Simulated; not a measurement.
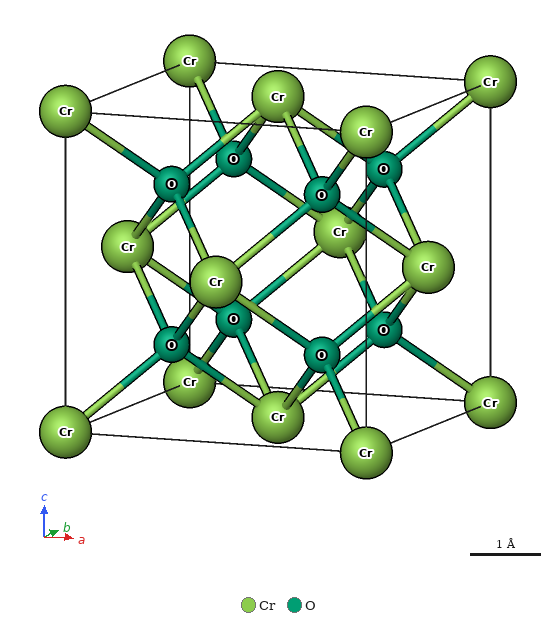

Fig. 1: The structure as given in the input (ball-and-stick view of the cell 4 times as large as that of the calculation, set on its symmetry axes, seen slightly off an axis). An atom can appear more than once, as a periodic image.

## CrO₂: single-point calculation (part 1 of 2)

The run: single-point calculation of CrO₂ (Fm-3m, 3 atoms in the cell). Method and program: DFT PBE+U, scalar-relativistic, plane waves, PAW, Ueff = 4 eV on Cr atom 1 d, spin-polarised.

The structure was built on a prototype by a generator; it need not be a known phase. It belongs to a series of runs on one base structure; here: random orbitals: harmonics, high filling. Figures and captions count atoms from 1; the log counts them from 0 in places.

**What the program printed**
```
Warning: crystal.symmetry: narrowed to the stabiliser of the occupation matrices — unitary ops 48 → 8; lowered by the specified shell (site 0, l: d); largest admitted image defect 4.4e-16, smallest excluded 7.1e-1 — at a splitting's scale: the group the occupation matrices' own texture admits
Cr: projections on atomic orbitals take those of the free atom [Ne] 3s2 3p6 3d5 4s1, of charge +0.00 (hamiltonian.pseudopotentials.projection_atoms); the dataset's partial waves leave at most 7.0e-7 of an orbital's norm unspanned inside its sphere
O: projections on atomic orbitals take those of the free atom [He] 2s2 2p4, of charge +0.00 (hamiltonian.pseudopotentials.projection_atoms); the dataset's partial waves leave at most 1.9e-8 of an orbital's norm unspanned inside its sphere
Engine: dft, aarch64-unknown-linux-gnu
Pseudopotentials: kind: paw
Pseudopotential: Cr, paw, valence charge 14, recommended cutoff 420 eV (normal), Cr.paw
Pseudopotential: O, paw, valence charge 6, recommended cutoff 420 eV (normal), O.paw
Functional definition: PBE
  parameter kappa = 0.804
  parameter beta = 0.06672455060314922
  exchange = pbe_x(kappa = kappa, mu = beta*pi^2/3)
  correlation = pbe_c(beta = beta)
Crystal: 3 atoms, lattice volume = 25.522 Å³
Basis set: ecut = 420 eV, 531 PW (Γ), exchange–correlation on 48×48×48 points (8 copies of the dense FFT grid, shifted against one another)
Bands: 18, of which v1, the nominal top of the filled ones, is band 13 counted from 1 (12 counted from 0)
Symmetry: 8 space group operations
k-points: 64 of 343
Non-local potential: Cr, projectors of the file, l = 0: 3, l = 1: 2, l = 2: 3, l = 3: 1
Non-local potential: O, projectors of the file, l = 0: 2, l = 1: 2, l = 2: 1
PAW form: soft (Blöchl's): semilocal exchange-correlation on the pseudo side does not see the compensation charge
PAW one-centre angular grid: Cr, 590 points (default); XC on 64 Gauss nodes
PAW one-centre angular grid: O, 110 points (default); XC on 64 Gauss nodes
Initial density: superposition of atomic densities (chi_scale 0.1, normalization cell, long waves kept (reshape's long-wave potential 0.00 eV rms))
Starting moments: Σ|m| = 2 μB on 1 of 3 sites
Initial wavefunctions: pseudopotential atomic-orbital guess
Functional: x = pbe(κ = 0.804, μ = 0.2195149727645171), c = pbe(β = 0.06672455060314922)
SCF iter   1: F=—  HF=-4507.335332 eV  |F-HF|=—  |Δ(HF+E_count)|=         —  Δρ=1.13e-1 (↑1.13e-1 ↓9.49e-2)  dr2=1.01e1  dr2_m=2.62e-1  M=2.000 μB ∫|m|=2.032 μB  β_m=1.00  ethr=3.10e-3  ⟨swp⟩=4.1  Hψ=8957  notcnv=0
preconditioner: auto → Kerker (q_TF=auto, 2.737 Å⁻¹)  [metal: Δε(μ)=0.040 eV  Ē_g=12.422 eV  σ=0.050 eV  W_gap=0.43  n_scr=14 (ndim 8)  ℏωp=31.2 eV  f_vac=0.000  D(μ)=0.98/eV (n_scr^D=8)]
spin=Collinear: Kerker preconditioning applied to the charge; magnetization (m = ρ↑ − ρ↓) channel mixes plain (no charge-response kernel on spin).
SCF iter   2: F=—  HF=-4506.302815 eV  |F-HF|=—  |Δ(HF+E_count)|=    1.03e0  Δρ=4.13e-2 (↑3.74e-2 ↓4.13e-2)  dr2=2.95e-1  dr2_m=2.17e-1  M=2.000 μB ∫|m|=2.579 μB  β_m=1.00  ethr=3.10e-3  ⟨swp⟩=2.4  Hψ=5477  notcnv=0  defer=64
SCF iter   3: F=—  HF=-4506.399139 eV  |F-HF|=—  |Δ(HF+E_count)|=   9.63e-2  Δρ=2.29e-2 (↑2.29e-2 ↓1.93e-2)  dr2=1.32e-1  dr2_m=2.39e-2  M=2.000 μB ∫|m|=2.790 μB  β_m=1.00  ethr=1.14e-3  ⟨swp⟩=2.0  Hψ=3291  notcnv=0  defer=64
SCF iter   4: F=—  HF=-4506.486069 eV  |F-HF|=—  |Δ(HF+E_count)|=   8.69e-2  Δρ=1.46e-2 (↑1.46e-2 ↓1.17e-2)  dr2=1.68e-1  dr2_m=1.48e-3  M=2.000 μB ∫|m|=2.792 μB  β_m=0.30  ethr=5.07e-4  ⟨swp⟩=2.2  Hψ=4503  notcnv=0  defer=64
Mixer restart at iter 4: flushing history
spin-set hold released at iteration 4 (site moments contracting): the magnetisation degrees of freedom join the quasi-Newton model from the next iteration; the mixer history was flushed
SCF iter   5: F=—  HF=-4506.518659 eV  |F-HF|=—  |Δ(HF+E_count)|=   3.26e-2  Δρ=1.43e-2 (↑1.43e-2 ↓3.16e-3)  dr2=3.54e-2  dr2_m=1.46e-2  M=2.000 μB ∫|m|=2.954 μB  β_m=0.33  ethr=5.07e-4  ⟨swp⟩=2.1  Hψ=3325  notcnv=0  defer=64
SCF iter   6: F=—  HF=-4506.550489 eV  |F-HF|=—  |Δ(HF+E_count)|=   3.18e-2  Δρ=6.69e-3 (↑6.69e-3 ↓4.87e-3)  dr2=5.39e-3  dr2_m=6.04e-3  M=2.000 μB ∫|m|=2.949 μB  β_m=0.06  ethr=1.36e-4  ⟨swp⟩=2.4  Hψ=3451  notcnv=0  defer=64
Mixer restart at iter 6: flushing history
SCF iter   7: F=—  HF=-4506.751026 eV  |F-HF|=—  |Δ(HF+E_count)|=         —  Δρ=1.27e-2 (↑1.27e-2 ↓4.16e-3)  dr2=1.79e-2  dr2_m=1.44e-2  M=2.000 μB ∫|m|=3.006 μB  β_m=0.33  ethr=2.07e-5  ⟨swp⟩=1.0  Hψ=2269  notcnv=0  defer=64
SCF iter   8: F=—  HF=-4507.950426 eV  |F-HF|=—  |Δ(HF+E_count)|=    1.20e0  Δρ=2.87e-2 (↑2.87e-2 ↓2.15e-3)  dr2=1.84e-1  dr2_m=4.64e-2  M=2.000 μB ∫|m|=3.164 μB  β_m=0.09  ethr=2.07e-5  ⟨swp⟩=2.0  Hψ=3917  notcnv=0  defer=64
SCF iter   9: F=—  HF=-4508.219801 eV  |F-HF|=—  |Δ(HF+E_count)|=   2.69e-1  Δρ=2.28e-2 (↑2.28e-2 ↓2.66e-3)  dr2=8.59e-2  dr2_m=3.37e-2  M=2.000 μB ∫|m|=3.151 μB  β_m=0.09  ethr=2.07e-5  ⟨swp⟩=2.2  Hψ=4633  notcnv=0  defer=64
SCF iter  10: F=—  HF=-4508.503807 eV  |F-HF|=—  |Δ(HF+E_count)|=   2.84e-1  Δρ=1.31e-2 (↑1.31e-2 ↓6.92e-3)  dr2=1.90e-2  dr2_m=1.25e-2  M=2.000 μB ∫|m|=3.105 μB  β_m=0.11  ethr=2.07e-5  ⟨swp⟩=2.1  Hψ=4528  notcnv=0  defer=64
SCF iter  11: F=—  HF=-4508.880856 eV  |F-HF|=—  |Δ(HF+E_count)|=   3.77e-1  Δρ=1.69e-2 (↑1.69e-2 ↓8.57e-3)  dr2=4.83e-2  dr2_m=1.52e-2  M=2.000 μB ∫|m|=3.092 μB  β_m=0.27  ethr=2.07e-5  ⟨swp⟩=2.1  Hψ=4933  notcnv=0  defer=64
SCF iter  12: F=—  HF=-4509.377896 eV  |F-HF|=—  |Δ(HF+E_count)|=   4.97e-1  Δρ=2.48e-2 (↑2.48e-2 ↓9.74e-3)  dr2=2.15e-1  dr2_m=1.99e-2  M=2.000 μB ∫|m|=3.104 μB  β_m=0.66  ethr=2.07e-5  ⟨swp⟩=2.3  Hψ=4611  notcnv=0  defer=64
SCF iter  13: F=—  HF=-4509.455588 eV  |F-HF|=—  |Δ(HF+E_count)|=   7.77e-2  Δρ=2.18e-2 (↑2.18e-2 ↓2.14e-3)  dr2=1.30e-1  dr2_m=2.59e-2  M=2.000 μB ∫|m|=3.055 μB  β_m=0.81  ethr=2.07e-5  ⟨swp⟩=2.0  Hψ=5195  notcnv=0  defer=64
SCF iter  14: F=—  HF=-4509.458639 eV  |F-HF|=—  |Δ(HF+E_count)|=   3.05e-3  Δρ=1.14e-2 (↑1.14e-2 ↓1.07e-3)  dr2=2.81e-2  dr2_m=8.78e-3  M=2.000 μB ∫|m|=3.006 μB  β_m=0.90  ethr=2.07e-5  ⟨swp⟩=2.0  Hψ=4591  notcnv=0  defer=64
SCF iter  15: F=—  HF=-4509.461998 eV  |F-HF|=—  |Δ(HF+E_count)|=   3.36e-3  Δρ=2.66e-3 (↑2.66e-3 ↓1.48e-3)  dr2=4.31e-4  dr2_m=9.07e-4  M=2.000 μB ∫|m|=2.969 μB  β_m=0.95  ethr=2.07e-5  ⟨swp⟩=2.1  Hψ=3903  notcnv=0  defer=64
SCF iter  16: F=—  HF=-4509.462765 eV  |F-HF|=—  |Δ(HF+E_count)|=   7.68e-4  Δρ=9.48e-4 (↑9.48e-4 ↓9.90e-5)  dr2=2.19e-4  dr2_m=4.97e-5  M=2.000 μB ∫|m|=2.946 μB  β_m=0.98  ethr=1.66e-6  ⟨swp⟩=2.0  Hψ=3519  notcnv=0  defer=64
SCF iter  17: F=—  HF=-4509.462778 eV  |F-HF|=—  |Δ(HF+E_count)|=   1.30e-5  Δρ=1.44e-4 (↑1.44e-4 ↓7.13e-5)  dr2=1.39e-6  dr2_m=2.49e-6  M=2.000 μB ∫|m|=2.939 μB  β_m=0.99  ethr=8.41e-7  ⟨swp⟩=1.5  Hψ=2668  notcnv=0  defer=64
SCF iter  18: F=—  HF=-4509.462782 eV  |F-HF|=—  |Δ(HF+E_count)|=   3.68e-6  Δρ=4.93e-5 (↑4.93e-5 ↓4.48e-5)  dr2=1.97e-6  dr2_m=1.69e-8  M=2.000 μB ∫|m|=2.936 μB  β_m=0.99  ethr=5.35e-9  ⟨swp⟩=2.0  Hψ=3898  notcnv=0  defer=64
SCF iter  19: F=—  HF=-4509.462782 eV  |F-HF|=—  |Δ(HF+E_count)|=   1.52e-8  Δρ=3.05e-5 (↑3.05e-5 ↓5.47e-6)  dr2=2.88e-7  dr2_m=3.92e-8  M=2.000 μB ∫|m|=2.936 μB  β_m=0.83  ethr=5.35e-9  ⟨swp⟩=2.4  Hψ=3683  notcnv=0  defer=64
SCF iter  20: F=-4509.462782 eV  HF=-4509.462782 eV  |F-HF|=1.17e-8  |Δ(HF+E_count)|=   3.66e-8  Δρ=7.62e-6 (↑7.62e-6 ↓1.65e-6)  dr2=1.50e-8  dr2_m=3.23e-9  M=2.000 μB ∫|m|=2.936 μB  ethr=3.85e-10  ⟨swp⟩=7.5  Hψ=12736  notcnv=0
WARN: hamiltonian.hubbard: on 1 of 2 specified blocks the occupation matrix of this SCF's result fails the test of the specified filling. At site 0 ↑ (sites count from 0 in the list of atoms of the cell that this SCF solves) the least filled combination of the orbitals specified full has occupation 0.451, and the fullest combination of the orbitals specified empty has occupation 0.981; the filling counts as kept where the first is at least 0.75 and exceeds the second by more than 0.25. The state of this SCF's result may not hold the specified filling, though these bounds can also misjudge a state that does. This warning does not say which state is lower in energy, or whether the specified filling is a self-consistent state at all; see hamiltonian.hubbard.sites[].starting_ns, Limitations, and scf.initial_density.shell_occupations in the input reference
SCF 1 converged in 20 iterations: F = -4509.462782 eV  dr2 = 1.50e-8
  greatest PAW one-centre occupation: 1.000 electrons in one spin orbital (limit 2), on the Cr atom at site 0 (counted from 0), in its partial waves of l = 0
```

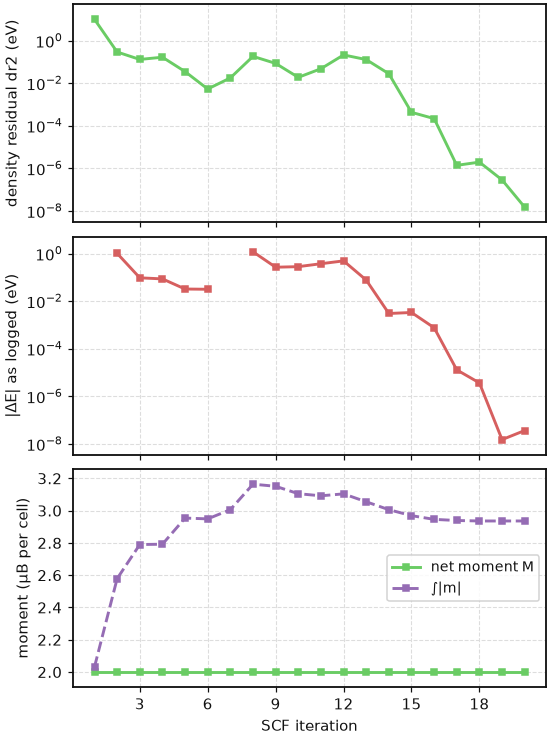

Fig. 2: Convergence of the self-consistent field: density residual dr2, size of the energy change and magnetic moment against the SCF iteration. The residual falls unevenly and jumps up by a factor of two or more 4 times on the way down. The net moment stays at 2.0 μB per cell.

```
SCF converged after 20 iterations
Magnetization: 2.0000 μB (14.0000 up, 12.0000 down)
Absolute magnetization: 2.9357 μB (∫|ρ↑−ρ↓|, with the PAW one-centre terms)
Spin contamination: 0.1437 ħ² per cell (⟨S²⟩ above its minimum at these occupations)
Per-site moments (μB) at R_I (Å): [(2.0692748254590936, 0.8348029070836024), (-0.2243510370216111, 0.8348029070836024), (-0.22435103702161086, 0.8348029070836024)]
Free energy (F): -4509.462782 eV
Harris-Foulkes:  -4509.462782 eV  (|F-HF|=1.17e-8)
Internal energy: -4509.462782 eV  (E = F + TS)
E sigma→0 (E₀):  -4509.462782 eV
Fermi energy:    13.328474 eV
--- Per-component energies (eV) ---
  E_band       = -197.072202
  E_kinetic    = 691.296193
  E_local      = -1917.244256  (includes V_loc(G=0)·N_el)
  E_nonlocal   = 172.854517
  E_hartree    = 764.967067
  E_xc         = -287.088551
  E_vxc        = -366.334049  (∫ρ·V_xc dr)
  E_hubbard    = 2.959465  (on-site DFT+U / exact-exchange correction)
  E_vhub       = -2.526137  (the Hubbard potential's part of the band-sum identity)
  E_paw        = -1508.372350  (= ΣΔE_a)
  E_vpaw       = -305.062059  (= ΣTr[D̂ρ^β])
  E_aug_tail   = 0.005193  (compensation charges beyond the density's cutoff)
  E_ewald      = -2428.840058
  E_smearing   = -0.000000  (= −TS)
  E_closure    = 0.000000  (closes the sum)
  Σ components = -4509.462782   (vs F -4509.462782, Δ=0.00e0)
--- Specified on-site occupations, and those of the state reported ---
  electrons in the specified blocks: 2.1000 specified, 4.2225 found
  site 0 (l=d) ↑: largest change of an orbital's occupation 0.9608; electrons 2.0000 specified, 3.3155 found; spectral distance 0.7472
  site 0 (l=d) ↓: largest change of an orbital's occupation 0.2374; electrons 0.1000 specified, 0.9070 found; spectral distance 0.4166
```

The run behind this (3 atoms in its input) took 4.6 s (wall time) on 2 threads of Arm Neoverse V2, with a peak memory of 0.34 GiB. Launch command: `dft run input.yaml --threads 2 --pin off --max-ram 3072MiB --backend cpu --events-out ev --progress --plain --runs-dir out`. The host was shared, and the program was a development build.
